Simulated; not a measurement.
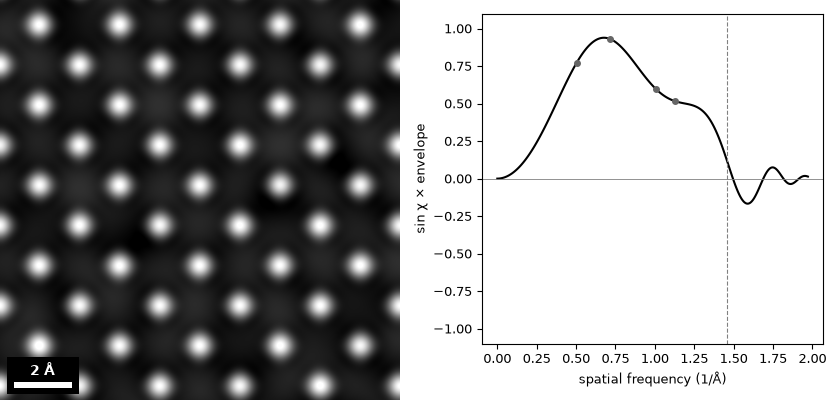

HRTEM-like image of Re (Fd-3m, No. 227) along [001]. Simulated in the weak-phase-object approximation with neutral-atom potentials: 300 kV, Cs = −15 µm, defocus +65 Å (negative is underfocus), defocus spread 12 Å, aperture 1.46 1/Å. The speckle of an amorphous layer was added. Model: the end point of a relaxation with DFT, r2SCAN, plane waves (500 eV) with PAW, scalar-relativistic; the starting structure was generated, so it need not be a known form of this composition.

The plot gives the contrast transfer function, the aperture (dashed) and the crystal's spatial frequencies that carry visible contrast (dots).

### What point resolution do these settings give, and which lattice spacings pass?

About 0.7 Å (0.66 |Cs|^(1/4) λ^(3/4) with λ = 0.0197 Å). The spacings that carry visible contrast are {220} at 1.99 Å, {400} at 1.40 Å, {440} at 0.99 Å, {620} at 0.89 Å.

### Do the atom columns appear dark or bright, and why?

Bright. With negative Cs and overfocus sin χ is positive over the pass band, so the strongest columns (Re) come out brighter than the background.

Timing: the r2SCAN relaxation behind this (2 atoms in its input) needed 35 s (wall time) on one thread of Intel Xeon Platinum 8259CL (Skylake/Cascade Lake). Command: `dft run input.yaml --threads 1 --pin off --max-ram 3584MiB --backend cpu --events-out ev --progress --plain --runs-dir out`. The host was shared, so the time is rough. The program was a development build.
